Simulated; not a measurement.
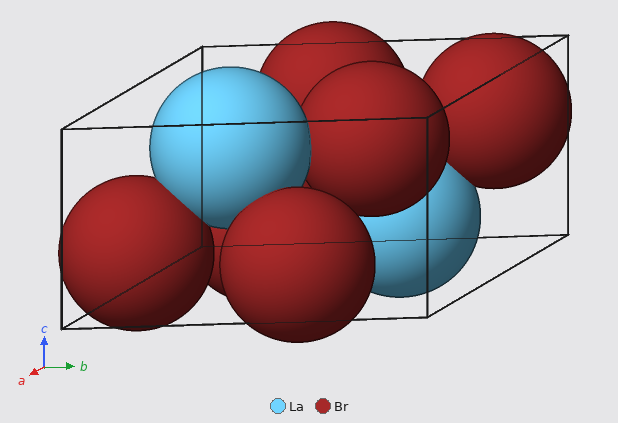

The crystal in a space-filling representation, seen slightly off an axis. The conventional unit cell is outlined; an atom on or near a face, edge or corner is repeated at each equivalent position. Cell: a = 7.78 Å, b = 7.78 Å, c = 4.34 Å, α = 90.00°, β = 90.00°, γ = 120.00°.

The geometry is that of a generated cell, made by putting these elements into a known structure type (the compound may or may not exist in this form), without relaxation. The program was used for an electronic-structure calculation on it.

Question: What is this?

Answer: The material is LaBr3. Space group: P6_3/m (No. 176). Lattice: primitive hexagonal. With Z = 2, the cell contains 2 La, 6 Br. Around each La lie nine Br at about 3.0 to 3.1 Å. About every Br there are three La in a trigonal pyramidal arrangement at about 3.0 to 3.1 Å.

Theory: DFT, PAW plane waves, r2SCAN. Numerical settings: wavefunction cutoff 500 eV, a 4×4×6 grid in reciprocal space, Fermi-Dirac smearing of 0.1 eV, no spin polarisation.

Question: Classify it as metallic or gapped, with the value.

Answer: An insulator at this level, with a gap of 3.82 eV on the k-mesh.

Question: What net charge does each kind of atom have (Bader)?

Answer: La +1.97 e; Br -0.66 e.

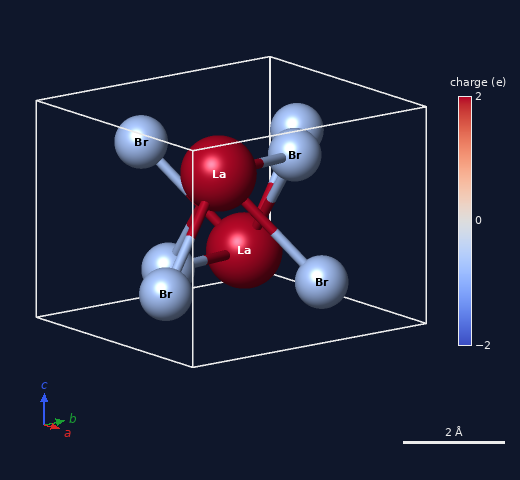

The atoms coloured by those charges. The run's cell of 8 atoms is drawn.

Question: Is the structure relaxed at this level of theory?

Answer: No. The largest force is 0.66 eV/Å, on Br. The pressure is 7.0 GPa, so the cell would expand.

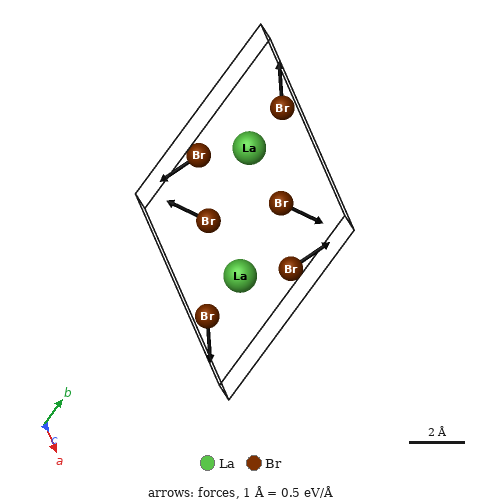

The forces as arrows. The run's cell of 8 atoms is drawn.

Run time: the run behind this (8 atoms in its input) needed 89 s of wall time on one thread (processor not recorded). The program was a development build.
